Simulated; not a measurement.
Ni

```xyz
3
Lattice="4.0383 0.0000 0.0000 -2.0192 3.4973 0.0000 0.0000 0.0000 2.4572" Properties=species:S:1:pos:R:3 pbc="T T T"
Ni    0.0000    0.0000    0.0000
Ni    0.0000    2.3315    1.2286
Ni    2.0192    1.1657    1.2286
```

Space group P6/mmm; set up as Ni, omega (AlB2-type); a generated structure, not necessarily the stable one; changed on purpose from its base cell (volume × 1.08); computed pressure about −13 GPa in this cell; spin-polarised.

All numbers below come from DFT, r2SCAN, plane waves (500 eV) with PAW, scalar-relativistic.

The density is the valence pseudo-density of a PAW calculation; it isn't the true density close to the nuclei.

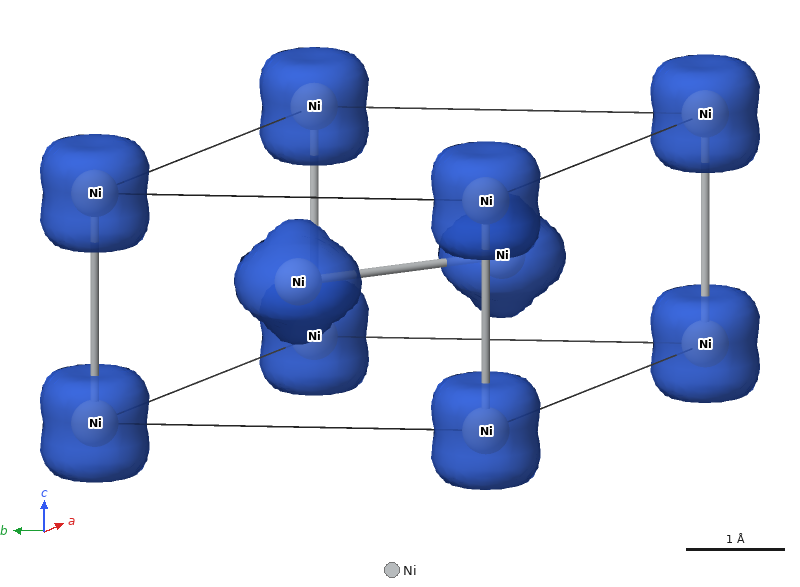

Figure 1. Isosurface of the spin density at +0.2 e/Å³ (blue), seen at an oblique angle. Sticks mark near contacts.

Which atoms carry the moments, and with what signs?

The largest spin moments sit on Ni: +0.8 μB (×3) in one cell of 3 atoms: parallel main moments (a ferromagnetic arrangement) in this solution. The cell of the calculation (3 atoms) carries 2.2 μB of net spin moment.

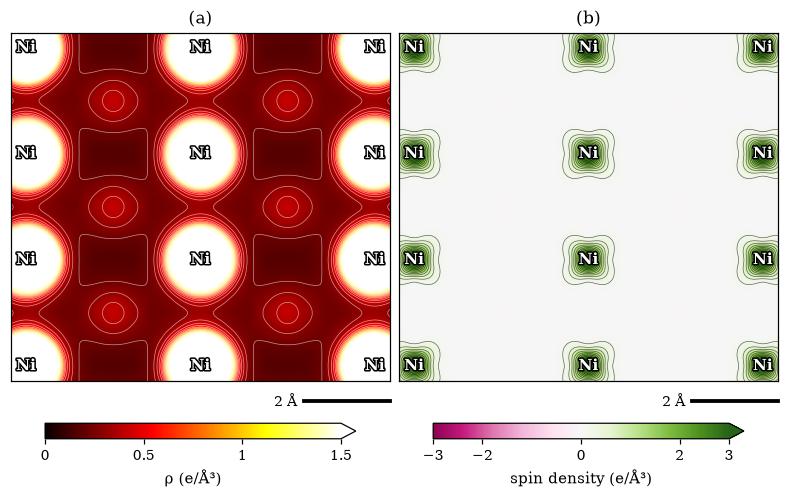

Figure 2. (a) valence charge density (pseudo); (b) magnetisation density (up minus down) on the (100) plane of the conventional cell.

Read the bonding off the picture.

The section cuts through Ni sites.
Ni–Ni (2.46 Å): ρ at the midpoint is about 0.32 e/Å³.
Between the atoms the lowest density in this plane is 0.17 e/Å³.

Metal or insulator at this level of theory?

It is metallic or semimetallic at this level of theory: no gap opens.

Cost: the r2SCAN equation of state behind this (3 atoms in its input) took 2.3 min of wall time on one thread of Intel Xeon Platinum 8259CL (Skylake/Cascade Lake). Launch command: `dft run input.yaml --threads 1 --pin off --max-ram 3584MiB --backend cpu --events-out ev --progress --plain --runs-dir out`. The host was shared, so the time is rough. The program was a development build.
